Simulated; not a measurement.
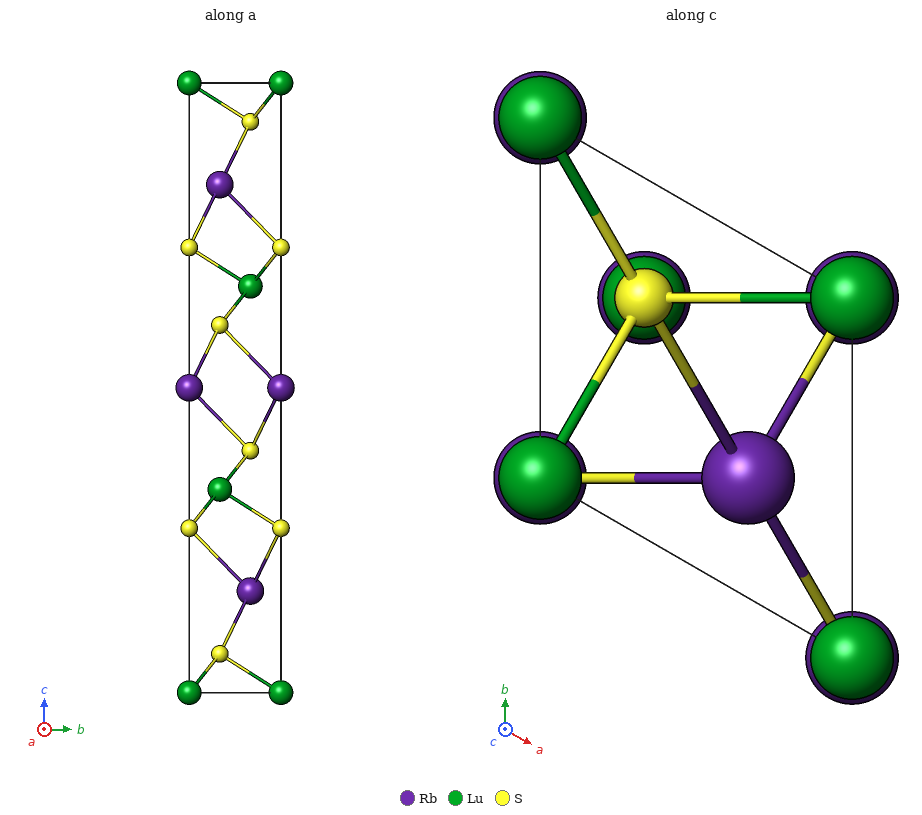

The image is a ball-and-stick drawing of a crystal, viewed along the a axis and along the c axis. Thin lines show the conventional unit cell, with boundary atoms drawn in all their periodic places.

RbLuS2, space group R-3m (No. 166), a = 3.93 Å, b = 3.93 Å, c = 22.64 Å, α = 90.00°, β = 90.00°, γ = 120.00°.

The calculation: DFT PBEsol, scalar-relativistic, plane waves, PAW, with plane-wave cutoff 420 eV, k-points about 0.38 Å⁻¹ apart, Gaussian smearing of 0.02 eV, no spin polarisation.

Question: Is it conducting or gapped at this level?

Answer: A semiconductor at this level, with a gap of 2.36 eV on the k-mesh (the true edges may lie between mesh points, so the gap can be somewhat smaller).

Question: Which way would the volume go on relaxing?

Answer: The computed pressure is 0.0 GPa, close to zero.

The model was built from a structure type filled with these elements by a generator (whether the compound takes this form wasn't checked). Earlier steps of the study may have refined or changed the cell and positions. It was run through an electronic-structure code as a DFT input.

The PBEsol single point behind this (28 atoms in its input) took 7.3 s (wall time) on 8 threads of Arm Neoverse V1, with a peak memory of 1.6 GiB. The command was `dft run input.yaml --threads 8 --pin off --max-ram 14336MiB --backend cpu --events-out ev --progress --plain --runs-dir out`. The host was shared with other jobs. The program was a development build.
